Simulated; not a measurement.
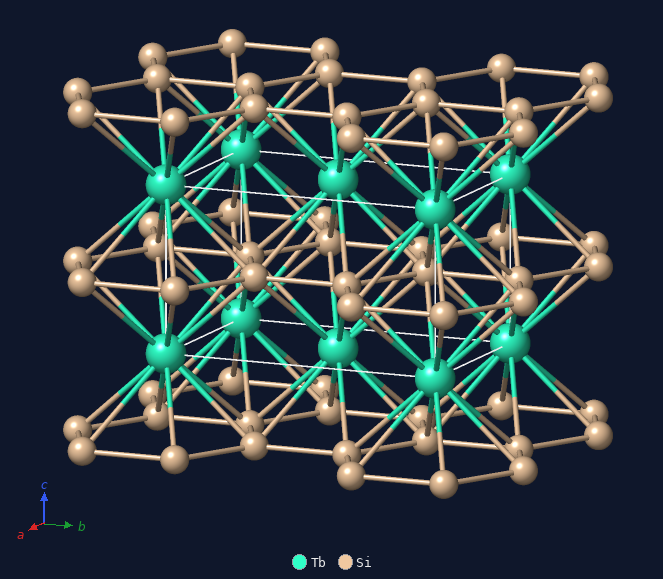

We look at a ball-and-stick model of the crystal slightly off an axis. The outline marks the conventional unit cell. Some atoms of the next cells are drawn as well.

Lattice parameters: a = 4.28 Å, b = 6.80 Å, c = 3.99 Å, α = 90.00°, β = 90.00°, γ = 90.00°.

Sticks mark Si–Si up to 2.58 Å, Si–Tb up to 3.77 Å (cut-off distances).

The composition is TbSi$_{2}$.

### Identify the Bravais lattice.

Base-centred orthorhombic.

### What space-group symmetry does the structure have?

Cmmm (No. 65), with Tb on 2a and Si on 4j.

### What are the neighbours of Si?

Six Tb and three Si (about 3.0 to 3.2 Å to Tb, 2.3 to 2.4 Å to Si).

Source of the structure: a structure type known for this compound. Earlier steps of the study may have refined or changed the cell and positions. It went into a calculation with the program.

Run time: the PBE+U single point behind this (3 atoms in its input) took 11 s on 2 threads of Arm Neoverse V1, with a peak memory of 0.57 GiB. The host was shared with other jobs. The program was a development build.
